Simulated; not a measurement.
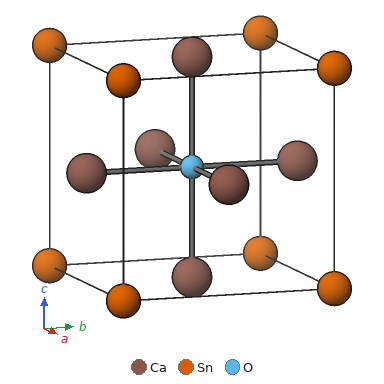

System: Ca₃SnO, space group Pm-3m (No. 221) (cell built by us, not taken from a database). The picture shows the cell.

Starting cell:
```xyz
5
Lattice="4.8440 0.0000 0.0000 0.0000 4.8440 0.0000 0.0000 0.0000 4.8440" Properties=species:S:1:pos:R:3 pbc="T T T"
Ca    2.4220    0.0000    2.4220
Ca    2.4220    2.4220    0.0000
Ca    0.0000    2.4220    2.4220
Sn    0.0000    0.0000    0.0000
O     2.4220    2.4220    2.4220
```

How it was computed, with an electronic-structure code: harmonic phonon frequencies at the irreducible points of a q mesh with atoms at rest in the given cell, q in fractions of the reciprocal cell vectors, no long-range term at q = 0, imaginary frequencies are negative, the first points where there are many; plane waves with PAW datasets. Level: PBE, no spin polarisation.

- wave cutoff: 420 eV
- k mesh: 8×8×8
- occupations: Fermi–Dirac
- smearing width: 0.15 eV
- pressure: 0 GPa
- phonon method: linear response
- q mesh: 2×2×2

Describe the result: the phonon frequencies at several wave vectors (in fractions of the reciprocal vectors of the given cell).

No frequency is imaginary, so the structure is stable to these displacements at the wave vectors computed. The highest mode among the wave vectors computed lies at 370.7 cm⁻¹, at (0 0 −0.5).

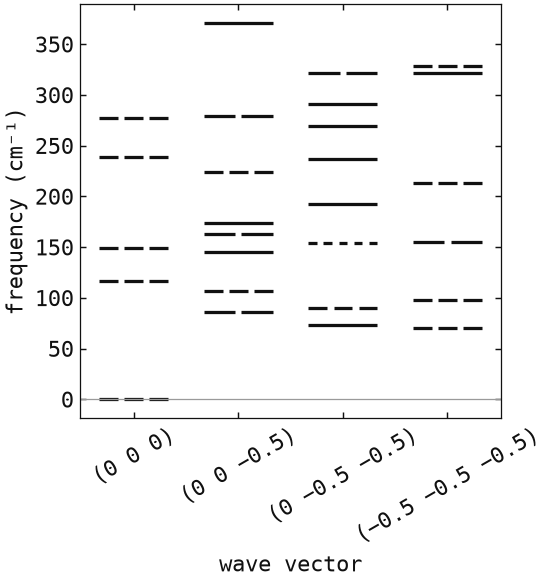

Imaginary frequencies are drawn as negative.

Caveats: levels loosely converged; metal sensitive to the k mesh; unresolved pair at count.

Time and hardware: the PBE phonon run behind this took 22 min of wall time on one thread of Arm Neoverse V1, with a peak memory of 1.4 GiB. Command: `dft run input.yaml --threads 1 --pin off --max-ram 2560MiB --backend cpu --events-out ev --progress --plain --runs-dir out`. The host was shared with other jobs. The program was a development build.
